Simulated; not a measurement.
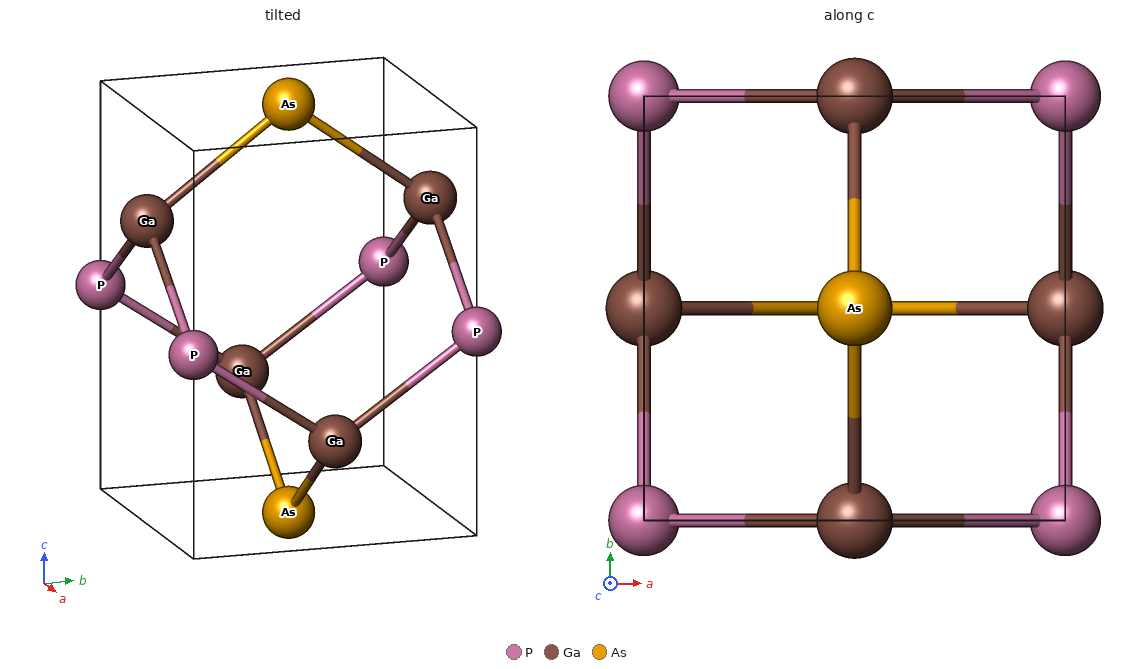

A ball-and-stick picture of a crystal structure, seen slightly off an axis and along the c axis. The edges of the unit cell are marked.

Ga$_{2}$AsP, a = 3.90 Å, b = 3.93 Å, c = 5.55 Å, α = 90.00°, β = 90.00°, γ = 90.00°.

The calculation used DFT, PBE, plane waves, PAW, with a kinetic-energy cutoff of 420 eV, a 6×6×6 sampling of the Brillouin zone, Fermi-Dirac smearing of 0.02 eV, no spin polarisation.

Predict the gap.

Answer. A semiconductor at this level, with a gap of 1.10 eV, direct.

Would the cell expand or shrink if it could?

Answer. The computed pressure is 3.2 GPa (compressed: it would expand). The stress isn't hydrostatic: its largest component is 3.8 GPa in size.

Starting structure: a structure type filled with these elements by a generator (whether the compound takes this form wasn't checked). The cell was then strained or its atoms displaced on purpose. A calculation with the program used it as input.

Timing: the PBE single point behind this (4 atoms in its input) took 5.3 s (wall time) on 4 threads (processor not recorded). The program was a development build.
